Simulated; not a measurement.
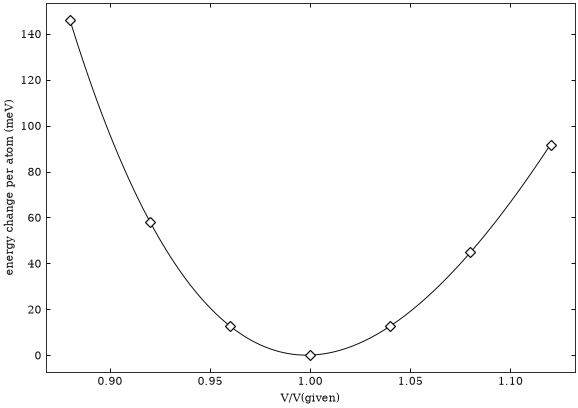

The figure shows the energy change per atom against V/V(given) for Pd, space group Im-3m (No. 229).

Structure:
```yaml
crystal:
  lattice:
    - [-1.56938, 1.56938, 1.56938]
    - [1.56938, -1.56938, 1.56938]
    - [1.56938, 1.56938, -1.56938]
  atoms:
    - { symbol: Pd, position: [0.00000, 0.00000, 0.00000] }
```

Method: plane-wave DFT, scalar-relativistic PAW made under PBE with cores redone for the functional, no dispersion; the given relaxed cell is scaled uniformly, energy at zero smearing counts from the unscaled cell, pressure at the given Fermi-Dirac smearing is positive in compression. Level: PBE, spin-polarised. The state reached is without moments.

wave cutoff 420 eV; smearing width 0.05 eV; k mesh 23×23×23.

V(given) is 15.46 Å³/atom.

From this curve and the settings, what does the calculation give for the pressure at the same points?

The pressure falls from 29.38 GPa at V/V(given) 0.88 to −13.64 GPa at 1.12, and changes sign near 1.00.

| V/V(given) | pressure (GPa) |
| --- | --- |
| 0.88 | 29.38 |
| 0.92 | 16.91 |
| 0.96 | 7.26 |
| 1.00 | −0.19 |
| 1.04 | −5.92 |
| 1.08 | −10.31 |
| 1.12 | −13.64 |

Run times: 7 timed runs behind this (PBE equation of state) took 18 to 25 s of wall time each (median 23 s), on one thread (processor not recorded). The program was a development build.
